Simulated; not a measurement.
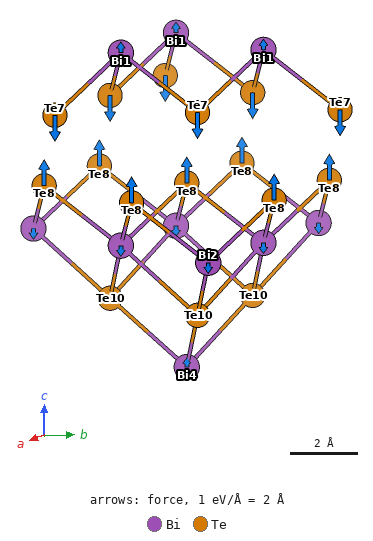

Starting geometry of solid BiTe (a generated structure, set up in P-3m1) with the computed forces as blue arrows. Style: ball-and-stick. Shown: the atoms within 5.8 Å of the atom that moves most (axes of the cell of the calculation), slightly off an axis.

Method: DFT, PBE, plane-wave PAW, default files, scalar-relativistic, frozen cores. (plane-wave cutoff 420 eV; k-point mesh 11 × 11 × 2; occupations fermi dirac; smearing width 0.05 eV; no spin polarisation; potentials kind: paw, frozen_core: stored; atoms relaxed in a fixed cell; force threshold 0.02 eV/Å; at most 60 steps)

What follows when this structure is relaxed?

Answer. It isn't relaxed: the largest force vector, on Te atoms, is 0.41 eV/Å. The final displacements follow the starting forces only in part (cosine between the two patterns 0.79). The largest moves, 0.075 Å, are those of Te7 and Te8. Te8 goes along +c. Largest moves by element: Te 0.075 Å, Bi 0.028 Å. The cell stays as it was. Some distances before and after: Bi1–Te7 3.011 → 3.041 Å, Bi4–Te10 3.173 → 3.185 Å, Bi2–Te10 3.189 → 3.199 Å. The space group stays P-3m1 (No. 164). After 3 geometry steps the energy has fallen by 4.9 meV per atom. Largest force component: 0.41 eV/Å at the start, 0.0062 eV/Å at the end. Cost: 38 s on 4 threads of AMD EPYC 9R14 (Zen 4), on a shared host, peak memory 2 GiB.
